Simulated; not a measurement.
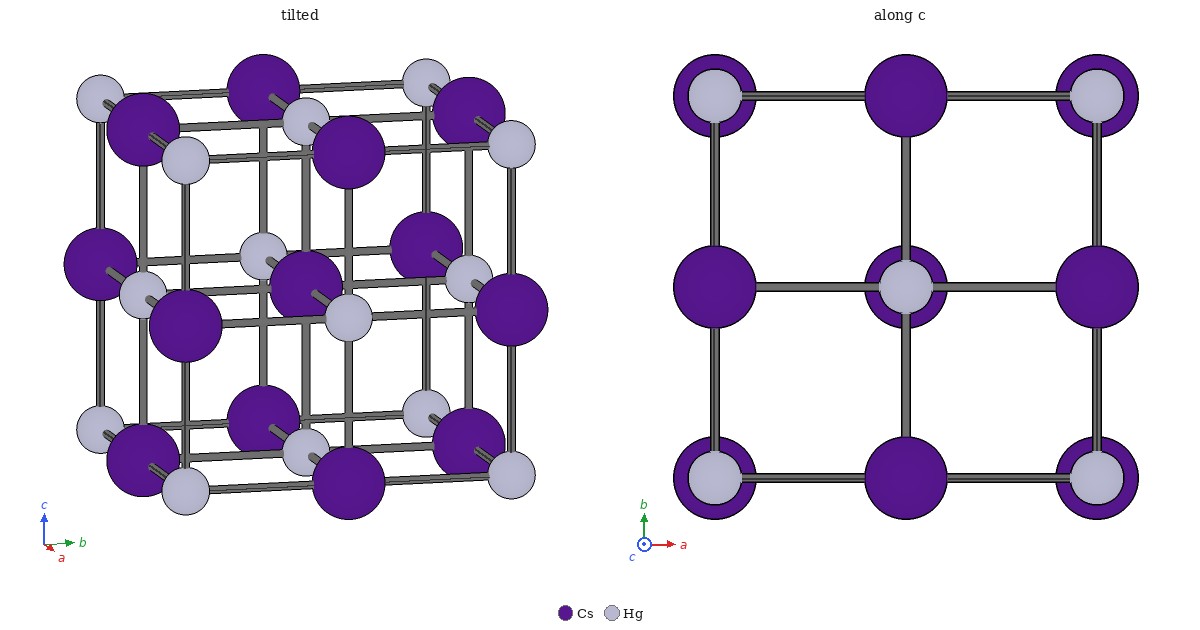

Shown here is a ball-and-stick view of the crystal, taken slightly off an axis and along the c axis. Lines trace the edges of the conventional unit cell. Cell: a = 7.80 Å, b = 7.80 Å, c = 7.80 Å, α = 90.00°, β = 90.00°, γ = 90.00°.

The initial geometry was a structure type filled with these elements by a generator (whether the compound takes this form wasn't checked). Earlier steps of the study may have refined or changed the cell and positions. It went into a calculation with the program.

Explain the picture.

Formula: CsHg. Its lattice is face-centred cubic, its space group Fm-3m (No. 225). In terms of structure types, this is rock salt (NaCl type). With Z = 4, the cell contains 4 Cs, 4 Hg. Cs bonds to six Hg in an octahedral arrangement at about 3.9 Å. Hg is coordinated by six Cs in an octahedral arrangement at about 3.9 Å. The bonds build a three-dimensional framework.

Method used: unnamed code, DFT PBE, scalar-relativistic, plane waves, PAW. It ran with plane waves to 420 eV, k-points about 0.12 Å⁻¹ apart, Gaussian smearing of 0.1 eV, no spin polarisation.

What does the calculation say: metal or gapped?

No gap: in this calculation bands cross the Fermi level.

What are the atomic charges by Bader's partition?

Cs +0.59 e; Hg -0.59 e.

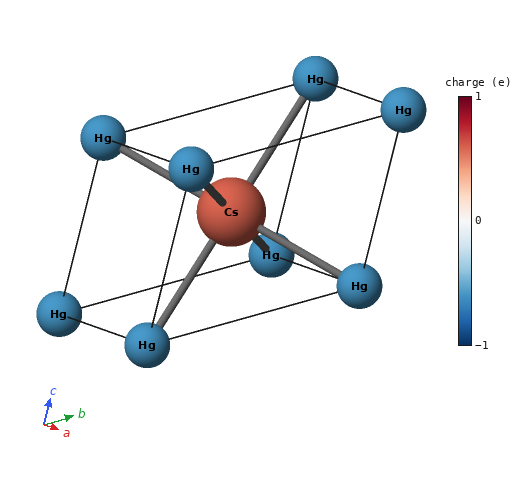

The atoms coloured by those charges. The run's cell of 2 atoms is drawn, so axes and origin can differ from the first picture.

Can this geometry be taken as optimised?

Yes. All forces vanish to within 0.01 eV/Å. The pressure is 0.0 GPa, close to zero.

Cost: the PBE single point behind this (2 atoms in its input) needed 33 s of wall time on one thread of Arm Neoverse V1, with a peak memory of 0.49 GiB. The command was `dft run input.yaml --threads 1 --pin off --max-ram 2048MiB --backend cpu --events-out ev --progress --plain --runs-dir out`. The host was shared, and the program was a development build.
